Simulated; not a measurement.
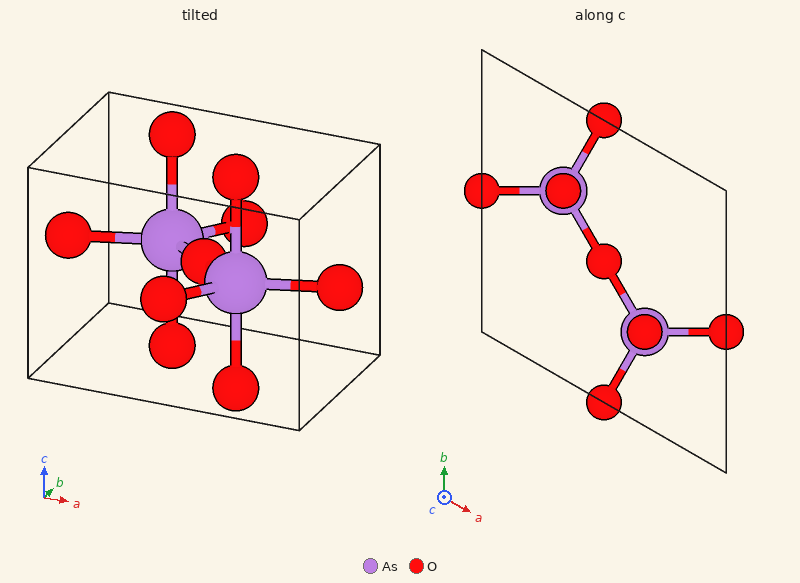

The crystal in a ball-and-stick representation, seen slightly off an axis and along the c axis. The frame is the conventional unit cell; atoms at its boundary are shown with their periodic copies. Cell: a = 6.13 Å, b = 6.13 Å, c = 3.58 Å, α = 90.00°, β = 90.00°, γ = 120.00°.

Starting structure: a structure type filled with these elements by a generator (whether the compound takes this form wasn't checked). Earlier steps of the study may have refined or changed the cell and positions. An electronic-structure calculation with the program was run on it.

### Caption:

This is As2O5. Space group P6/mmm (No. 191), lattice primitive hexagonal. There are 7 atoms in the cell: 2 As, 5 O. Each As atom has five O in a trigonal bipyramidal arrangement at about 1.8 Å around it. The O atoms are each bonded to two As in a linear arrangement at about 1.8 Å. The bonds build a three-dimensional framework.

Computed with DFT PBE, scalar-relativistic, plane waves, PAW. Settings: a basis cut at 420 eV, the zone sampled with 6×6×10 points, Gaussian smearing of 0.1 eV, no spin polarisation.

### Is it conducting or gapped at this level?

No gap: in this calculation bands cross the Fermi level.

### Predict the Bader charges.

As +2.83 e; O -1.13 e.

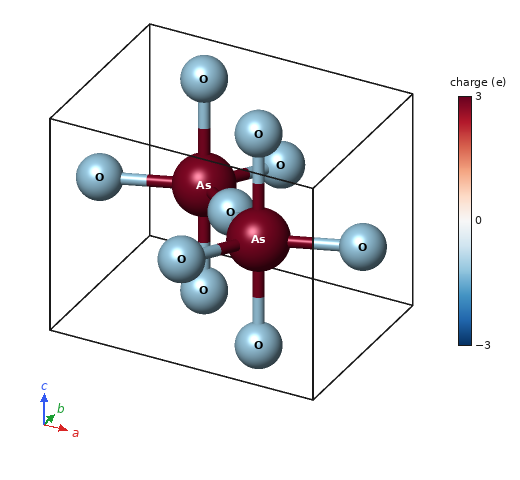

The atoms coloured by those charges. The run's cell of 7 atoms is drawn.

### Has the structure come to rest?

Yes. All forces vanish to within 0.01 eV/Å. The pressure is 0.0 GPa, close to zero.

The PBE single point behind this (7 atoms in its input) took 1.7 min (wall time) on one thread of Arm Neoverse V1, with a peak memory of 0.61 GiB. Launch command: `dft run input.yaml --threads 1 --pin off --max-ram 2560MiB --backend cpu --events-out ev --progress --plain --runs-dir out`. The host was shared, so the time is rough. The program was a development build.
